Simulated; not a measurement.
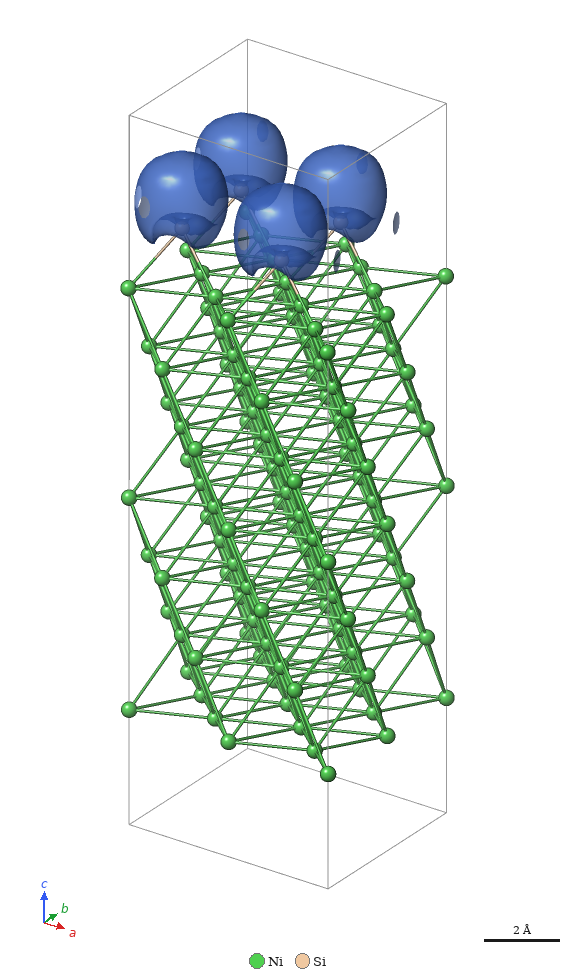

*SiNi21 (slab). Isosurface of the ELF at 0.7 (blue), seen slightly off an axis. Core shells and regions of very low density are left out. Sticks mark near contacts.*

Relaxed with some atoms or directions held in place (force components of up to 0.7 eV/Å remain); spin-polarised.

Method: DFT LDA, scalar-relativistic, plane waves, PAW.

Core electrons are frozen (PAW), and the valence fields are smoothed inside the atomic spheres.

Q: Describe the localisation domains.

A: At this value the surface marks out one lobe on Si, pointing away from the bonds (non-bonding electrons), counted in one cell of 22 atoms. Counts are for one cell; the picture repeats the cell along the surface.

Values along some short contacts:
Si–Ni (2.17 Å): the ELF peaks at about 0.65 in the valence shell of Si, 0.8 Å from its nucleus, and is about 0.45 at the midpoint. Ni–Ni (2.40 Å): the ELF is about 0.25 at the midpoint: no shared electron pair shows on this line.

The LDA relaxation behind this (22 atoms in its input) needed 12 min of wall time on 4 threads of Intel Xeon Platinum 8259CL (Skylake/Cascade Lake), with a peak memory of 3.1 GiB. The host was shared, so the time is rough. The program was a development build.
